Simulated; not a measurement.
In4SbAs3

The calculation's input:

```
crystal:
  lattice:
    - [6.3023444, 0.0, 0.0]
    - [0.0, 6.3023444, 0.0]
    - [0.0, 0.0, 6.3023444]
  atoms:
    - { symbol: In, position: [0.242105, 0.757895, 0.242105] }
    - { symbol: In, position: [0.242105, 0.242105, 0.757895] }
    - { symbol: In, position: [0.757895, 0.757895, 0.757895] }
    - { symbol: In, position: [0.757895, 0.242105, 0.242105] }
    - { symbol: Sb, position: [0.5, 0.5, 0.5] }
    - { symbol: As, position: [0.5, 0.0, 0.0] }
    - { symbol: As, position: [0.0, 0.0, 0.5] }
    - { symbol: As, position: [0.0, 0.5, 0.0] }
basis:
  ecutwfc: 420
kpoints:
  mp_grid: { grid: [6, 6, 6] }
hamiltonian:
  xc: pbe
scf:
  occupations: { method: gaussian, width: 0.1 }
output:
  forces: true
  stress: true
  eigenvalues: true
  write_density: true
  write_potential: true
  elf: true
  volumetric_format: npy
relax:
  adjacent_minimum: "off"
  f_tol: 0.01
  max_steps: 80
  cell: { stress_tol: 0.05 }
```

Run with:

```sh
dft run input.yaml --threads 4 --pin off --max-ram 8192MiB --backend cpu --events-out ev --progress --plain --runs-dir out
```

Below, planes, directions and counts refer to the conventional cell (a = 6.30 Å, b = 6.30 Å, c = 6.30 Å, α = 90.00°, β = 90.00°, γ = 90.00°).

The fields are those of the run's last geometry, not of the input's.

Space group P-43m; a structure generated by program, which may or may not match a known phase.

The calculation used an electronic-structure code, DFT PBE, scalar-relativistic, plane waves, PAW.

Predict the valence pseudo-density and electron localisation function between the atoms.

In–As (2.70 Å): ρ is about 0.37 e/Å³ halfway; the ELF peaks at about 0.75 between the atoms.
In–Sb (2.82 Å): ρ at the midpoint is about 0.36 e/Å³; the ELF peaks at about 0.65 between the atoms.

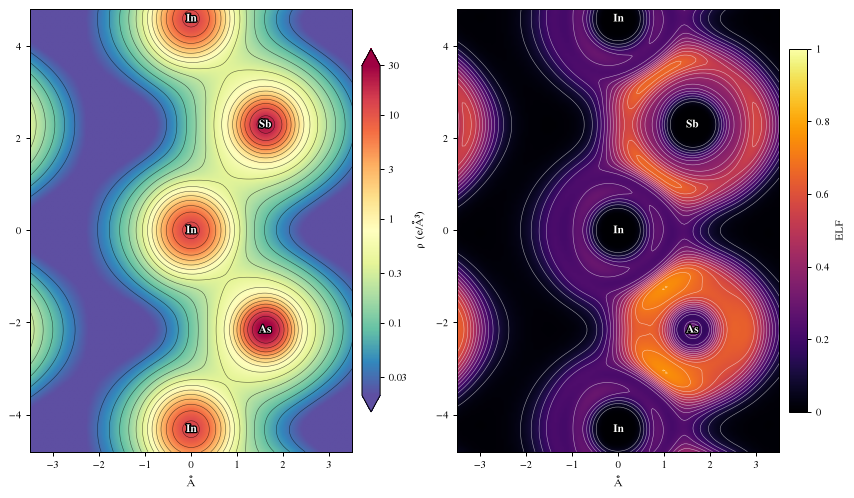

Computed valence pseudo-density and electron localisation function on the (110) plane of the conventional cell, in this order. 

The PBE cell relaxation behind this (8 atoms in its input) took 37 s (wall time) on 4 threads of Arm Neoverse N1, with a peak memory of 0.81 GiB. The host was shared with other jobs. The program was a development build.
